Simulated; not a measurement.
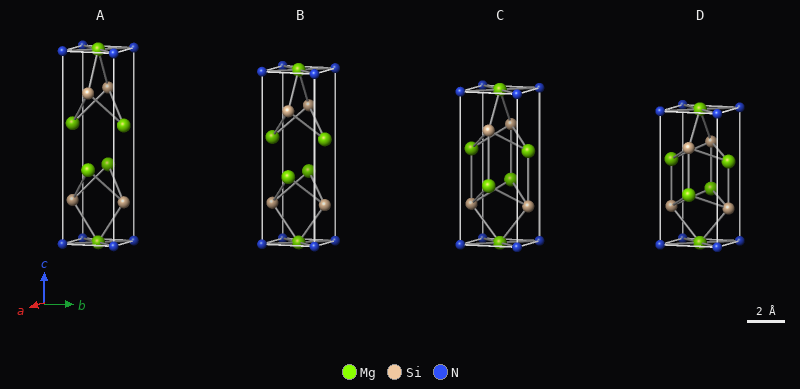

4 geometries from one relaxation of a crystal of Mg₃Si₂N (a generated structure, set up in P-4m2) (coarse preliminary run), in shuffled order. The picture is a ball-and-stick view of the cell of the calculation, seen slightly off an axis.

Theory: DFT PBE, scalar-relativistic, plane waves, PAW. Set-up: plane-wave cutoff 420 eV; k-point mesh 6 × 6 × 4; occupations gaussian; smearing width 0.1 eV; no spin polarisation; cell and atoms relaxed; force threshold 0.04 eV/Å; at most 70 steps.

**Put them in the order of the run, from the start to the converged end.**

D, C, B, A. They are steps 0, 3, 6, 13, at +285 meV per atom, +155 meV per atom, +75.1 meV per atom relative to the last. The energy falls by 285 meV per atom in 11 accepted moves (13 points after the start). Largest force component: 0.89 eV/Å at the start, 0.037 eV/Å at the end. Pressure: 13.17 GPa at the start and −0.22 GPa at the end. At 2 points the geometry stayed and the basis and grid were re-selected for the new cell (energy shift of 43.7 meV per atom at most each time). The largest moves relative to the cell, 0.57 Å, are those of Si atoms. By element the largest moves are Si 0.57 Å, Mg 0.07 Å. N stays in place. The volume changes by +16.1 %, with a = b 3.387 → 3.035 Å (−10.4 %), c 7.422 → 10.728 Å (+44.5 %). Some distances before and after: Mg–Si 2.613 → 4.271 Å, Si–Si 3.387 → 3.035 Å, Mg–Si 2.545 → 2.856 Å, Mg–N 2.395 → 2.146 Å. Near contacts open: Mg–Si (2.61 → 4.27 Å). Among the angles between lasting bonds that change: Mg–Si–Mg 140.4° → 97.5°, Si–Mg–Si 140.4° → 97.5°, Mg–Si–Mg 79.8° → 104.8°. The space group stays P-4m2 (No. 115). Cost: 2.6 min on 1 thread of Intel(R) Xeon(R) Processor @ 2.50GHz (Skylake/Cascade Lake), on a shared host, peak memory 0.4 GiB.
